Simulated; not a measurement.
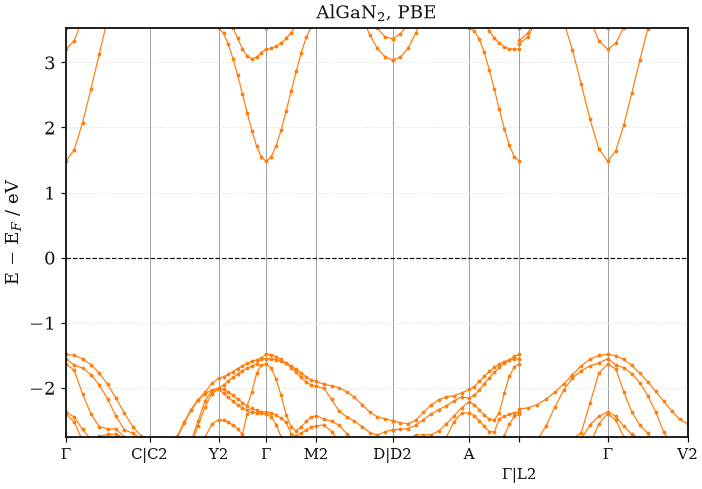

Band structure. Energies are counted from the Fermi level.

System: AlGaN2 (ordered alloy on wurtzite lattice), space group Cm (No. 8), 8 atoms in the primitive cell, relaxed with r2SCAN; a = 5.98 Å, b = 5.98 Å, c = 5.44 Å, α = 117.05°, β = 117.05°, γ = 30.48°.

Computed with an electronic-structure code: PBE, built-in PAW set, no spin polarisation, no spin-orbit coupling, 8×8×6 k mesh, 420 eV cutoff, Fermi-Dirac smearing of 0.02 eV.

### What does the band structure say about the gap?

The bands leave a gap. The gap along this path is 2.97 eV and direct: both edges lie at Γ.

### How many bands meet at the valence-band top?

The top valence level at Γ is a single band, not degenerate (spin aside). The next level lies only 0.07 eV lower.

LDA, GGA and most meta-GGA functionals understate gaps. The cell is at 5 GPa in this functional. The cell was built by a generator and needn't be a form met in nature.

Run time: the PBE band structure behind this (8 atoms in its input) took 13 s (wall time) on 4 threads of Arm Neoverse V1, with a peak memory of 0.54 GiB. The host was shared, and the program was a development build.
